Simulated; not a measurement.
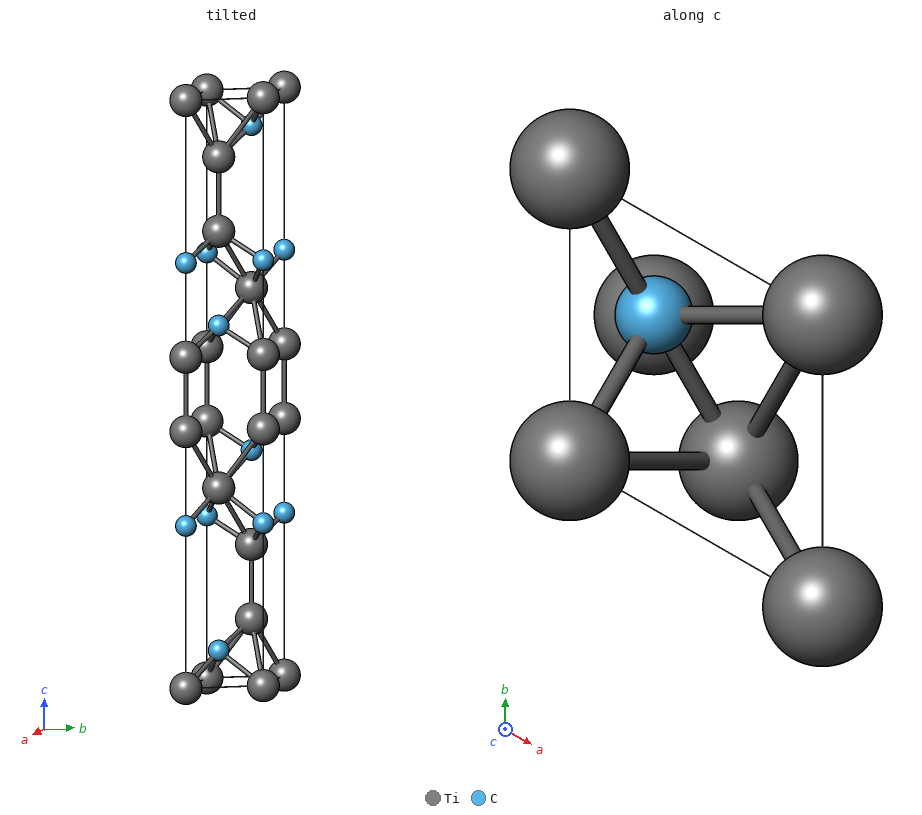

Crystal structure, ball-and-stick style, seen slightly off an axis and along the c axis. The frame is the conventional unit cell; atoms at its boundary are shown with their periodic copies. Cell: a = 3.07 Å, b = 3.07 Å, c = 22.79 Å, α = 90.00°, β = 90.00°, γ = 120.00°.

The model was built from a structure type filled with these elements by a generator (whether the compound takes this form wasn't checked). Earlier steps of the study may have refined or changed the cell and positions. A calculation with the program used it as input.

**What can be read from this drawing?**

This is Ti$_{3}$C$_{2}$. Space group R-3m (No. 166), lattice rhombohedral (trigonal R). There are 15 atoms in the cell: 9 Ti, 6 C. Coordination numbers (contacts within bonding distance): Ti 7 to 12 (mean 8.7) and C 6. Some metal-metal contacts may not be counted.

Run with an electronic-structure code, DFT PBEsol, scalar-relativistic, plane waves, PAW and these settings: plane-wave cutoff 420 eV, k-points about 0.20 Å⁻¹ apart, Gaussian smearing of 0.1 eV, no spin polarisation.

**Metal or not?**

No gap: in this calculation bands cross the Fermi level.

**Give the Bader charge of each element.**

Ti +1.07 to +1.61 e; C -1.88 e.

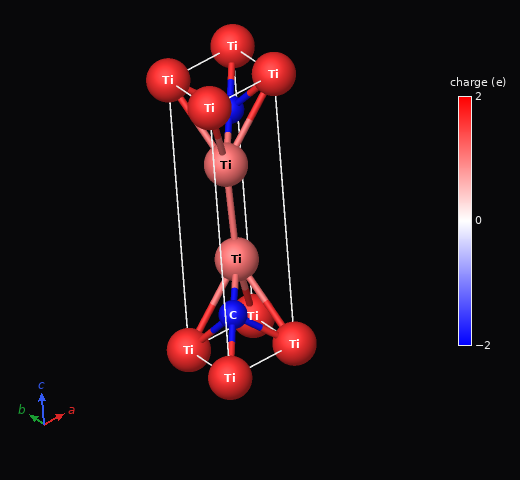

The atoms coloured by those charges. The run's cell of 5 atoms is drawn in a reduced setting, so axes and origin can differ from the first picture.

**Is this an equilibrium geometry for the method given?**

No. The largest force is 0.24 eV/Å, on Ti. The pressure is -5.5 GPa, so the cell would contract.

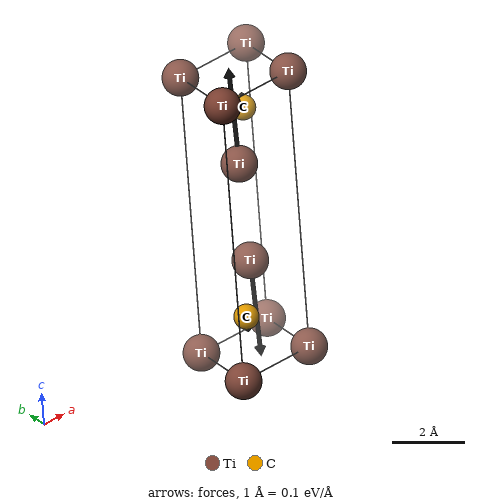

The forces as arrows. The run's cell of 5 atoms is drawn in a reduced setting, so axes and origin can differ from the first picture.

Timing: the PBEsol single point behind this (5 atoms in its input) took 99 s on one thread of Arm Neoverse V1, with a peak memory of 0.67 GiB. The command was `dft run input.yaml --threads 1 --pin off --max-ram 3072MiB --backend cpu --events-out ev --progress --plain --runs-dir out`. The host was shared with other jobs. The program was a development build.
